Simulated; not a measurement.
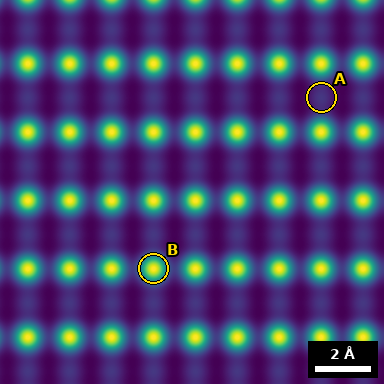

HAADF-like image of VO (Fm-3m, No. 225) along [211]. Simulation: incoherent imaging, intensity Z^1.6 per atom, probe width 0.84 Å, thin sample. The probe carries 15 % of its weight in a tail 2.5 times as wide. Model: the end point of a relaxation with DFT, PAW plane waves, r2scan; the starting structure was generated, so it need not be a known form of this composition.

```xyz
8
Lattice="4.3203 0.0000 0.0000 0.0000 4.3203 0.0000 0.0000 0.0000 4.3203" Properties=species:S:1:pos:R:3 pbc="T T T"
V     0.0000    2.1602    2.1602
O     0.0000    0.0000    2.1602
V     0.0000    0.0000    0.0000
O     0.0000    2.1602    0.0000
V     2.1602    2.1602    0.0000
O     2.1602    0.0000    0.0000
V     2.1602    0.0000    2.1602
O     2.1602    2.1602    2.1602
```

> Assign the marked columns.

A: O (1 O per 5.29 Å along the beam; about 15 % of the brightest peak). B: V (1 V per 5.29 Å along the beam; the brightest kind). Brightness is counted from the darkest point of the image.

Time and hardware: the run behind this (4 atoms in its input) took 5.8 min (wall time) on 2 threads of Arm Neoverse V1. The command was `dft run input.yaml --threads 2 --pin off --max-ram 4096MiB --backend cpu --events-out ev --progress --plain --runs-dir out`. The host was shared, so the time is rough. The program was a development build.
